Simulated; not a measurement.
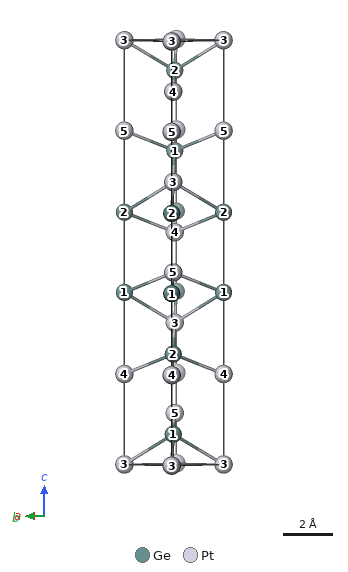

Starting structure of a crystal of Ge2Pt3 (built on the tetradymite_166 type). A ball-and-stick model of the conventional cell (3 times the calculation's cell), seen from a free direction. Lengths and directions refer to the drawn axes.

Case: tetradymite type (R-3m, No. 166).

Method: DFT PBE, scalar-relativistic, plane waves, PAW.

Input file:
```yaml
crystal:
  lattice:
    - [2.0348852185, 1.1748415287, 5.8006767042]
    - [-2.0348852185, 1.1748415287, 5.8006767042]
    - [0.0, -2.3496830574, 5.8006767042]
  atoms:
    - { symbol: Ge, position: [0.4054813225, 0.4054813225, 0.4054813225] }
    - { symbol: Ge, position: [0.5945186775, 0.5945186775, 0.5945186775] }
    - { symbol: Pt, position: [0.0, 0.0, 0.0] }
    - { symbol: Pt, position: [0.2132228556, 0.2132228556, 0.2132228556] }
    - { symbol: Pt, position: [0.7867771444, 0.7867771444, 0.7867771444] }
basis:
  ecutwfc: 420
kpoints:
  mp_grid: { grid: [12, 12, 12] }
hamiltonian:
  xc: pbe
scf:
  occupations: { method: gaussian, width: 0.1 }
output:
  forces: true
  stress: true
  eigenvalues: true
relax:
  adjacent_minimum: "off"
  f_tol: 0.01
  max_steps: 80
  cell: { stress_tol: 0.05 }
```

Q: What does the optimiser find from here?

A: The largest moves relative to the cell, 0.014 Å, are those of Pt4 and Pt5. Pt4 goes along −c. By element the largest moves are Pt 0.014 Å, Ge 0.005 Å. Cell: a = b 4.070 → 4.042 Å (−0.7 %), c 17.402 → 17.689 Å (+1.7 %). Volume +0.3 %. Near-neighbour distances that change, for instance: Ge1–Pt5 2.494 → 2.486 Å. The space group stays R-3m (No. 166). After 6 accepted moves (8 points after the start) the energy has fallen by 0.2 meV per atom. Largest force component: 0.051 eV/Å at the start, 0.00091 eV/Å at the end. Pressure: −0.38 GPa at the start and 0.00 GPa at the end. The line search rejected the trial step at point 1 of the run, counted from 0. At 1 point the geometry stayed and the basis and grid were re-selected for the new cell (energy shift of less than 0.05 meV per atom at most each time). The run took roughly 7 core-minutes on a shared host.

The structure at the end:

```
Ge Pt
1.0
     2.02101    1.16683    5.89639
    -2.02101    1.16683    5.89639
     0.00000   -2.33366    5.89639
Ge Pt
2 3
Direct
  0.40576 0.40576 0.40576
  0.59424 0.59424 0.59424
  0.00000 0.00000 0.00000
  0.21242 0.21242 0.21242
  0.78758 0.78758 0.78758
```

The end point in the same view:

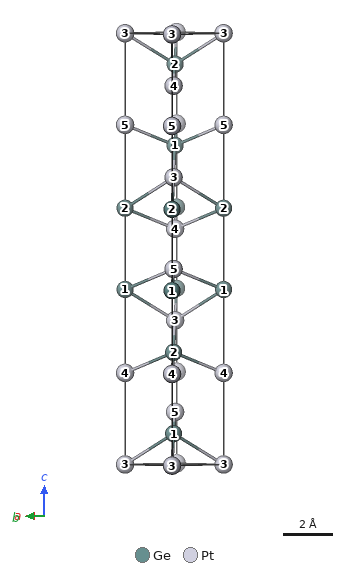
